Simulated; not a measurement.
**Geometry relaxation, with input and output: AlIn3As4 (part 2 of 2)**

Continued. System: AlIn3As4 (Amm2, 16 atoms in the cell). Method: DFT PBEsol, scalar-relativistic, plane waves, PAW, no spin polarisation; cutoff 420 eV, 6×6×6 k-mesh, Gaussian smearing of 0.01 eV. The structure was built on a prototype by a generator; it need not be a known phase.

Geometry of the input (Å; fractional positions):
```
-5.9931  -0.0014  5.9792
-5.9945  -5.9945  0.0000
-0.0014  -5.9931  5.9792
Al 0.0008  0.4992  0.0008
Al 0.0008  -0.0008  0.0008
In 0.0006  0.4998  0.4997
In 0.0006  -0.0002  0.4997
In 0.4997  0.4998  0.0006
In 0.4997  -0.0002  0.0006
In 0.4991  0.5009  0.4991
In 0.4991  0.0009  0.4991
As 0.1151  0.1349  0.1151
As 0.1151  0.6349  0.1151
As 0.1199  0.1199  0.6403
As 0.1199  0.6199  0.6403
As 0.6403  0.1199  0.1199
As 0.6403  0.6199  0.1199
As 0.6246  0.1254  0.6246
As 0.6246  0.6254  0.6246
```

**Output, continued**
```
  k-point 0: bands = ["-27.7145", "-27.7145", "-27.7111", "-27.7109", "-27.6981", "-27.6979", "-27.6962", "-27.6961", "-27.6930", "-27.6924", "-27.6363", "-27.6360", "-27.6359", "-27.6358", "-27.6358", "-27.6356", "-27.6356", "-27.6356", "-27.6242", "-27.6240", "-27.6237", "-27.6236", "-27.6216", "-27.6214", "-27.6214", "-27.6213", "-27.6210", "-27.6209", "-27.6206", "-27.6205", "-27.5549", "-27.5548", "-27.5541", "-27.5540", "-27.5537", "-27.5537", "-27.5458", "-27.5455", "-27.5452", "-27.5450", "-7.1552", "-7.1512", "-7.1030", "-7.0836", "-7.0517", "-7.0385", "-6.9998", "-6.9647", "-6.9629", "-6.9485", "-6.9476", "-6.9446", "-6.9226", "-6.9058", "-6.9051", "-6.9010", "-6.8975", "-6.8972", "-6.8905", "-6.8818", "-6.8613", "-6.8540", "-6.8535", "-6.8512", "-6.8487", "-6.8454", "-6.8263", "-6.8095", "-6.8067", "-6.8003", "-4.5697", "-3.1959", "-3.1754", "-3.1200", "-3.1065", "-2.6142", "-2.5882", "-2.5656", "1.4914", "1.4930", "1.4972", "1.5046", "1.5170", "1.6282", "1.6858", "4.8656", "4.9178", "4.9485", "4.9504", "4.9799", "5.0621", "6.1112", "6.1422", "6.1923", "6.3026", "6.3087", "6.3427", "6.4535", "6.4696", "7.1972", "7.2203", "7.3020", "7.3635", "8.1625", "8.2970", "8.4007", "8.4187", "8.6887", "8.7499", "8.7725", "8.9558", "9.2541", "9.5631", "11.1375", "11.1627", "11.1871", "11.6506", "11.7424", "11.7863", "11.8708", "11.9225", "11.9397", "12.0876"]
  k-point 1: bands = ["-27.7145", "-27.7145", "-27.7111", "-27.7109", "-27.6981", "-27.6979", "-27.6962", "-27.6961", "-27.6930", "-27.6924", "-27.6363", "-27.6360", "-27.6359", "-27.6358", "-27.6358", "-27.6356", "-27.6356", "-27.6356", "-27.6241", "-27.6240", "-27.6237", "-27.6236", "-27.6216", "-27.6214", "-27.6214", "-27.6213", "-27.6210", "-27.6209", "-27.6206", "-27.6205", "-27.5549", "-27.5548", "-27.5541", "-27.5540", "-27.5537", "-27.5537", "-27.5458", "-27.5455", "-27.5452", "-27.5450", "-7.1515", "-7.1461", "-7.1029", "-7.0811", "-7.0530", "-7.0356", "-7.0008", "-6.9691", "-6.9609", "-6.9481", "-6.9477", "-6.9442", "-6.9217", "-6.9070", "-6.9059", "-6.9011", "-6.9008", "-6.8972", "-6.8893", "-6.8799", "-6.8609", "-6.8558", "-6.8542", "-6.8535", "-6.8494", "-6.8483", "-6.8268", "-6.8112", "-6.8073", "-6.8009", "-4.4991", "-3.2893", "-3.1716", "-3.1182", "-3.0826", "-2.6590", "-2.6381", "-2.6111", "1.5495", "1.5806", "1.5837", "1.6252", "1.6258", "1.7610", "1.8585", "4.7193", "4.7538", "4.7979", "4.9762", "4.9811", "5.0969", "5.7096", "5.7372", "5.8838", "6.0624", "6.1406", "6.1693", "6.2682", "6.2933", "6.4466", "7.1603", "7.2173", "8.1670", "8.4571", "8.5976", "8.8251", "8.8577", "8.9522", "8.9877", "9.0330", "9.3129", "9.5580", "9.8385", "11.1897", "11.2646", "11.3061", "11.5695", "11.6215", "11.6650", "11.8772", "12.0145", "12.0248", "12.1393"]
  k-point 2: bands = ["-27.7145", "-27.7145", "-27.7111", "-27.7109", "-27.6981", "-27.6979", "-27.6962", "-27.6961", "-27.6930", "-27.6924", "-27.6362", "-27.6361", "-27.6358", "-27.6358", "-27.6358", "-27.6357", "-27.6356", "-27.6356", "-27.6241", "-27.6239", "-27.6238", "-27.6237", "-27.6216", "-27.6215", "-27.6214", "-27.6213", "-27.6210", "-27.6208", "-27.6207", "-27.6206", "-27.5549", "-27.5548", "-27.5541", "-27.5540", "-27.5537", "-27.5537", "-27.5458", "-27.5455", "-27.5452", "-27.5450", "-7.1434", "-7.1348", "-7.1027", "-7.0760", "-7.0554", "-7.0300", "-7.0044", "-6.9802", "-6.9570", "-6.9475", "-6.9430", "-6.9428", "-6.9205", "-6.9112", "-6.9091", "-6.9065", "-6.9042", "-6.8953", "-6.8844", "-6.8746", "-6.8622", "-6.8595", "-6.8590", "-6.8558", "-6.8539", "-6.8511", "-6.8278", "-6.8147", "-6.8084", "-6.8022", "-4.2949", "-3.6129", "-3.1089", "-3.0513", "-3.0126", "-2.7697", "-2.7537", "-2.7147", "1.7085", "1.7521", "1.7663", "1.8276", "1.8317", "1.9391", "2.5778", "4.4297", "4.4336", "4.4761", "4.8133", "4.9705", "5.0839", "5.0872", "5.1545", "5.1637", "5.2971", "5.8550", "5.8896", "5.9662", "6.3972", "6.5026", "6.9980", "7.0204", "8.4394", "8.7701", "8.9370", "9.1487", "9.2343", "9.6001", "9.6049", "9.6479", "10.3309", "10.4771", "10.6912", "11.3753", "11.4323", "11.5284", "11.5853", "11.6011", "11.7036", "11.9919", "12.0468", "12.6761", "12.7915"]
  k-point 45: bands = ["-27.7145", "-27.7145", "-27.7111", "-27.7109", "-27.6981", "-27.6979", "-27.6962", "-27.6961", "-27.6930", "-27.6924", "-27.6363", "-27.6360", "-27.6359", "-27.6358", "-27.6358", "-27.6356", "-27.6356", "-27.6356", "-27.6241", "-27.6240", "-27.6237", "-27.6236", "-27.6216", "-27.6214", "-27.6214", "-27.6213", "-27.6210", "-27.6209", "-27.6206", "-27.6205", "-27.5549", "-27.5548", "-27.5541", "-27.5540", "-27.5537", "-27.5537", "-27.5458", "-27.5455", "-27.5452", "-27.5450", "-7.1374", "-7.1082", "-7.0882", "-7.0778", "-7.0767", "-7.0398", "-7.0039", "-6.9743", "-6.9444", "-6.9436", "-6.9432", "-6.9404", "-6.9348", "-6.9165", "-6.9130", "-6.9031", "-6.9027", "-6.8980", "-6.8813", "-6.8744", "-6.8671", "-6.8669", "-6.8560", "-6.8544", "-6.8524", "-6.8484", "-6.8327", "-6.8241", "-6.8131", "-6.8058", "-3.8060", "-3.7689", "-3.2664", "-3.2527", "-3.1946", "-3.1841", "-2.5678", "-2.5266", "1.6802", "1.7276", "2.3194", "2.3406", "2.3913", "2.4646", "3.4597", "3.8541", "4.1975", "4.2628", "4.2820", "4.3436", "4.3947", "4.4943", "4.4951", "4.5158", "5.5189", "5.7060", "5.9910", "6.0090", "6.0859", "6.2609", "6.3854", "6.3925", "9.2122", "9.5781", "9.7362", "9.8984", "10.1003", "10.1092", "10.1102", "10.2919", "11.4022", "11.4421", "11.5196", "11.9033", "12.0817", "12.1125", "12.1414", "12.1433", "12.1930", "12.3913", "12.5053", "12.6854", "12.6949"]
--- Relaxed structure (3 steps of the walk, 3 accepted, 1 SCFs on fresh bases) ---
  F+E_penalty+E_count = -72709.62926356 eV   max|allowed force component| = 3.700e-3 eV/Å   (the final SCF, on the basis selected at the relaxed cell)
  cell:  # Å, volume = 427.8255 Å³
    - [-5.979993474719021, 0.000888037522152705, 5.981846134631729]
    - [-5.979105437196869, -5.979105437196869, 3.274686015814223e-19]
    - [0.0008880375221527049, -5.979993474719021, 5.981846134631729]
  atoms:
    - { symbol: Al, position: [0.00043708326282832475, 0.4995629167371718, 0.00043708326282832475] }
    - { symbol: Al, position: [0.00043708326282832486, -0.00043708326282832465, 0.00043708326282832475] }
    - { symbol: In, position: [0.0013737053472190341, 0.49987651053412824, 0.4988732735845246] }
    - { symbol: In, position: [0.0013737053472190064, -0.00012348946587179, 0.4988732735845246] }
    - { symbol: In, position: [0.4988732735845246, 0.49987651053412824, 0.0013737053472190341] }
    - { symbol: In, position: [0.49887327358452466, -0.00012348946587170673, 0.0013737053472189786] }
    - { symbol: In, position: [0.49899668448313955, 0.5010033155168608, 0.49899668448313955] }
    - { symbol: In, position: [0.49899668448313955, 0.0010033155168606145, 0.49899668448313955] }
    - { symbol: As, position: [0.11506886324366407, 0.134931136756336, 0.11506886324366404] }
    - { symbol: As, position: [0.11506886324366405, 0.6349311367563358, 0.11506886324366405] }
    - { symbol: As, position: [0.11961298758031214, 0.11983249645886124, 0.6407220195019655] }
    - { symbol: As, position: [0.11961298758031202, 0.6198324964588612, 0.6407220195019656] }
    - { symbol: As, position: [0.6407220195019655, 0.11983249645886118, 0.11961298758031214] }
    - { symbol: As, position: [0.6407220195019655, 0.6198324964588612, 0.11961298758031214] }
    - { symbol: As, position: [0.6249153830963472, 0.1250846169036528, 0.6249153830963472] }
    - { symbol: As, position: [0.6249153830963471, 0.625084616903653, 0.6249153830963473] }
```

**Trajectory as extended XYZ (Å, eV, eV/Å), 4 frames, from step=1 to step=4**
```
16
Lattice="-5.9931 -0.0014 5.9792 -5.9945 -5.9945 0.0000 -0.0014 -5.9931 5.9792" Properties=species:S:1:pos:R:3:forces:R:3 step=1 energy=-72709.62661 pressure_GPa=-0.22
Al   -2.9972   -2.9972    0.0093    0.0000   0.0000  -0.0434
Al    0.0000    0.0000    0.0093    0.0000   0.0000  -0.0434
In   -3.0006   -5.9912    2.9917   -0.0363   0.0363  -0.0063
In   -0.0033   -2.9939    2.9917   -0.0363   0.0363  -0.0063
In   -5.9912   -3.0006    2.9917    0.0363  -0.0363  -0.0063
In   -2.9939   -0.0033    2.9917    0.0363  -0.0363  -0.0063
In   -5.9945   -5.9945    5.9681    0.0000   0.0000  -0.0191
In   -2.9972   -2.9972    5.9681    0.0000   0.0000  -0.0191
As   -1.4986   -1.4986    1.3760    0.0000   0.0000   0.0357
As   -4.4959   -4.4959    1.3760    0.0000   0.0000   0.0357
As   -1.4382   -4.5563    4.5453    0.0312  -0.0312   0.0166
As   -4.4354   -7.5536    4.5453    0.0312  -0.0312   0.0166
As   -4.5563   -1.4382    4.5453   -0.0312   0.0312   0.0166
As   -7.5536   -4.4354    4.5453   -0.0312   0.0312   0.0166
As   -4.4959   -4.4959    7.4688    0.0000   0.0000   0.0064
As   -7.4931   -7.4931    7.4688    0.0000   0.0000   0.0064
16
Lattice="-5.9753 0.0035 5.9811 -5.9718 -5.9718 0.0000 0.0035 -5.9753 5.9811" Properties=species:S:1:pos:R:3:forces:R:3 step=2 energy=-72709.62862 pressure_GPa=0.09
Al   -2.9859   -2.9859    0.0066    0.0000   0.0000  -0.0152
Al    0.0000    0.0000    0.0066    0.0000   0.0000  -0.0152
In   -2.9952   -5.9625    2.9915    0.0365  -0.0365  -0.0009
In   -0.0093   -2.9766    2.9915    0.0365  -0.0365  -0.0009
In   -5.9625   -2.9952    2.9915   -0.0365   0.0365  -0.0009
In   -2.9766   -0.0093    2.9915   -0.0365   0.0365  -0.0009
In   -5.9718   -5.9718    5.9657    0.0000   0.0000   0.0325
In   -2.9859   -2.9859    5.9657    0.0000   0.0000   0.0325
As   -1.4930   -1.4930    1.3795    0.0000   0.0000  -0.0369
As   -4.4789   -4.4789    1.3795    0.0000   0.0000  -0.0369
As   -1.4273   -4.5445    4.5466   -0.0021   0.0021   0.0147
As   -4.4132   -7.5304    4.5466   -0.0021   0.0021   0.0147
As   -4.5445   -1.4273    4.5466    0.0021  -0.0021   0.0147
As   -7.5304   -4.4132    4.5466    0.0021  -0.0021   0.0147
As   -4.4789   -4.4789    7.4776    0.0000   0.0000  -0.0080
As   -7.4648   -7.4648    7.4776    0.0000   0.0000  -0.0080
16
Lattice="-5.9800 0.0009 5.9818 -5.9791 -5.9791 0.0000 0.0009 -5.9800 5.9818" Properties=species:S:1:pos:R:3:forces:R:3 step=3 energy=-72709.62956 pressure_GPa=-0.00
Al   -2.9896   -2.9896    0.0052    0.0000   0.0000  -0.0037
Al    0.0000    0.0000    0.0052    0.0000   0.0000  -0.0037
In   -2.9966   -5.9721    2.9924   -0.0002   0.0002  -0.0019
In   -0.0070   -2.9825    2.9924   -0.0002   0.0002  -0.0019
In   -5.9721   -2.9966    2.9924    0.0002  -0.0002  -0.0019
In   -2.9825   -0.0070    2.9924    0.0002  -0.0002  -0.0019
In   -5.9791   -5.9791    5.9698    0.0000   0.0000   0.0018
In   -2.9896   -2.9896    5.9698    0.0000   0.0000   0.0018
As   -1.4948   -1.4948    1.3766    0.0000   0.0000   0.0011
As   -4.4843   -4.4843    1.3766    0.0000   0.0000   0.0011
As   -1.4312   -4.5479    4.5482    0.0012  -0.0012   0.0020
As   -4.4208   -7.5375    4.5482    0.0012  -0.0012   0.0020
As   -4.5479   -1.4312    4.5482   -0.0012   0.0012   0.0020
As   -7.5375   -4.4208    4.5482   -0.0012   0.0012   0.0020
As   -4.4843   -4.4843    7.4763    0.0000   0.0000   0.0004
As   -7.4739   -7.4739    7.4763    0.0000   0.0000   0.0004
16
Lattice="-5.9800 0.0009 5.9818 -5.9791 -5.9791 0.0000 0.0009 -5.9800 5.9818" Properties=species:S:1:pos:R:3:forces:R:3 step=4 energy=-72709.62926 pressure_GPa=-0.00
Al   -2.9896   -2.9896    0.0052    0.0000   0.0000  -0.0037
Al    0.0000    0.0000    0.0052    0.0000   0.0000  -0.0037
In   -2.9966   -5.9721    2.9924   -0.0002   0.0002  -0.0019
In   -0.0070   -2.9825    2.9924   -0.0002   0.0002  -0.0019
In   -5.9721   -2.9966    2.9924    0.0002  -0.0002  -0.0019
In   -2.9825   -0.0070    2.9924    0.0002  -0.0002  -0.0019
In   -5.9791   -5.9791    5.9698    0.0000   0.0000   0.0018
In   -2.9896   -2.9896    5.9698    0.0000   0.0000   0.0018
As   -1.4948   -1.4948    1.3766    0.0000   0.0000   0.0011
As   -4.4843   -4.4843    1.3766    0.0000   0.0000   0.0011
As   -1.4312   -4.5479    4.5482    0.0012  -0.0012   0.0021
As   -4.4208   -7.5375    4.5482    0.0012  -0.0012   0.0021
As   -4.5479   -1.4312    4.5482   -0.0012   0.0012   0.0021
As   -7.5375   -4.4208    4.5482   -0.0012   0.0012   0.0021
As   -4.4843   -4.4843    7.4763    0.0000   0.0000   0.0004
As   -7.4739   -7.4739    7.4763    0.0000   0.0000   0.0004
```

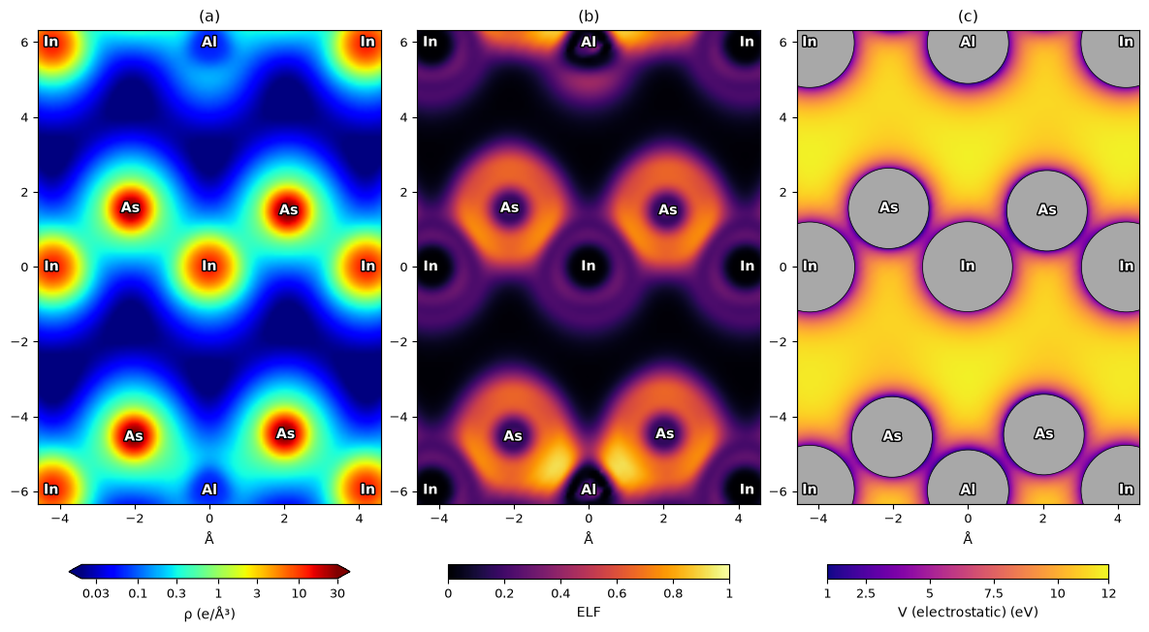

Fig. 1: (a) valence charge density (pseudo); (b) ELF; (c) electrostatic potential (local pseudopotential plus Hartree) felt by an electron on the (11̄0) plane of the calculation cell. Grey discs, where drawn, cover atomic cores. Al–As (2.48 Å): the density is about 0.45 e/Å³ at the midpoint; the ELF peaks at about 0.90 between the atoms (a shared electron pair). In–As (2.60 Å): ρ is about 0.43 e/Å³ halfway; the ELF peaks at about 0.75 between the atoms. In–As (2.63 Å): ρ at the midpoint is about 0.41 e/Å³; the ELF peaks at about 0.75 between the atoms (a covalent bond). Away from the nuclei the density in this plane falls to 0.01 e/Å³ at its lowest. Outside the cores the potential energy rises away from the atoms and is highest about 2.6 Å from the nearest atoms; outside the discs it spans about 11 eV, and its zero is arbitrary. The fields are those of the smooth PAW valence density.

Time and hardware: the PBEsol cell relaxation behind this (16 atoms in its input) took 6.4 min on 4 threads of Arm Neoverse V1, with a peak memory of 2.4 GiB. The command was `dft run input.yaml --threads 4 --pin off --max-ram 10240MiB --backend cpu --events-out ev --progress --plain --runs-dir out`. The host was shared, and the program was a development build.
